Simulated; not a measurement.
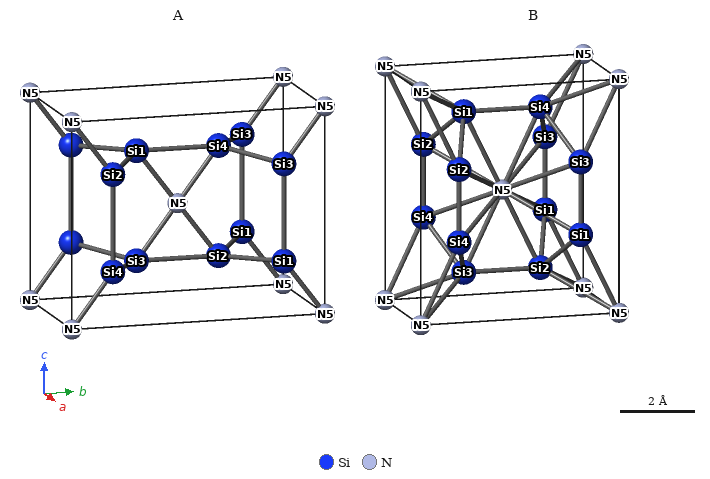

Two geometries of a crystal of Si₄N (a generated structure, set up in Immm) (coarse preliminary run), drawn at one scale. One is the start of a relaxation, the other its converged end. The picture is a ball-and-stick view of the conventional cell (2 times the calculation's cell), seen slightly off an axis. Lengths and directions refer to the drawn axes.

These are results of an electronic-structure code, DFT PBE, scalar-relativistic, plane waves, PAW, not measurements. (plane-wave cutoff 420 eV; k-point mesh 6 × 6 × 6; occupations gaussian; smearing width 0.1 eV; no spin polarisation; cell and atoms relaxed; force threshold 0.04 eV/Å; at most 70 steps)

### Which one is relaxed?

Structure A is the relaxed one. The largest moves relative to the cell, 0.51 Å, are those of Si1, Si2, Si3 and Si4. Si4 goes along [0 −1 −3]. N stays in place. The volume changes by +32.6 %, with a 3.407 → 3.988 Å (+17.0 %), b 5.634 → 7.194 Å (+27.7 %), c 6.509 → 5.777 Å (−11.2 %). Among the contacts that change: Si1–Si3 4.479 → 3.067 Å, Si1–N5 2.630 → 3.424 Å, Si1–Si3 (another image) 2.029 → 2.710 Å, Si1–Si2 2.977 → 3.574 Å. Bond angles that change, for instance: Si2–Si1–Si3 123.9° → 94.3°, Si2–Si1–Si4 106.9° → 122.3°, Si2–Si1–Si2 101.9° → 114.6°. The space group stays Immm (No. 71). Over 15 accepted moves (18 points after the start) the energy falls by 6.223 eV per cell of the calculation. Largest force component: 3.9 eV/Å at the start, 0.007 eV/Å at the end. The pressure goes from 47.15 to 0.05 GPa. The line search rejected the trial step at point 9 of the run, counted from 0. The SCF was repeated twice at an unchanged geometry on a basis and grid sized afresh for the cell, which shifted the energy by 0.212 eV per cell of the calculation at most.

Run time: the PBE cell relaxation behind this (5 atoms in its input) took 86 s (wall time) on one thread of Intel Xeon at 2.7 GHz, with a peak memory of 0.41 GiB. The command was `dft run input.yaml --threads 1 --pin off --max-ram 2560MiB --backend cpu --events-out ev --progress --plain --runs-dir out`. The host was shared, so the time is rough. The program was a development build.
